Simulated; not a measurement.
In2SbAs (space group P3m1, No. 156). Coordinates: the input geometry of an electronic-structure calculation (not necessarily at equilibrium); the starting structure was generated, so it need not be a known form of this composition.

```
CELL_PARAMETERS angstrom
4.47019 0.00000 0.00000
-2.23510 3.87130 0.00000
0.00000 0.00000 7.36001
ATOMIC_POSITIONS crystal
As 0.66667 0.33333 0.00088
Sb 0.33333 0.66667 0.49751
In 0.66667 0.33333 0.64038
In 0.33333 0.66667 0.11123
```

Bonds are taken as As–In below 3 Å and In–Sb below 3.2 Å. Atoms with one bond or none are removed and atoms with two bonds are replaced by edges, until no such atom is left.

What net does this leave?

The result is a uninodal 4-connected, three-periodic net: As, Sb and In are 4-connected nodes. It is the lon net, known from lonsdaleite, wurtzite and tridymite. It is a single net, without interpenetration.

| node | links | point symbol | coordination sequence |
| --- | --- | --- | --- |
| As, Sb and In | 4 | 6⁶ | 4 12 25 44 67 96 130 170 |

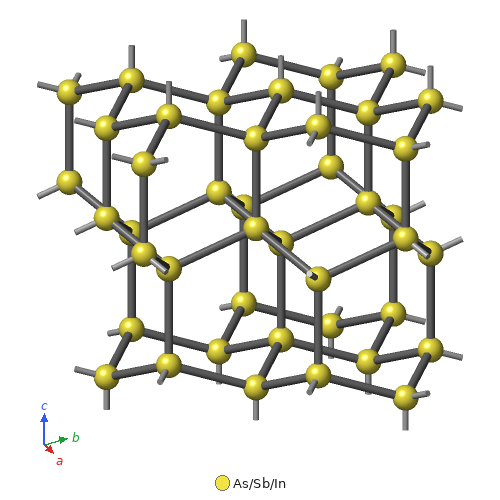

Nodes are coloured by topological kind. Edges to nodes outside the piece are drawn as stubs.

Run time: the PBE single point behind this (4 atoms in its input) took 4.2 s of wall time on 4 threads of Arm Neoverse N1, with a peak memory of 0.51 GiB. The command was `dft run input.yaml --threads 4 --pin off --max-ram 3686MiB --backend cpu --events-out ev --progress --plain --runs-dir out`. The host was shared with other jobs. The program was a development build.
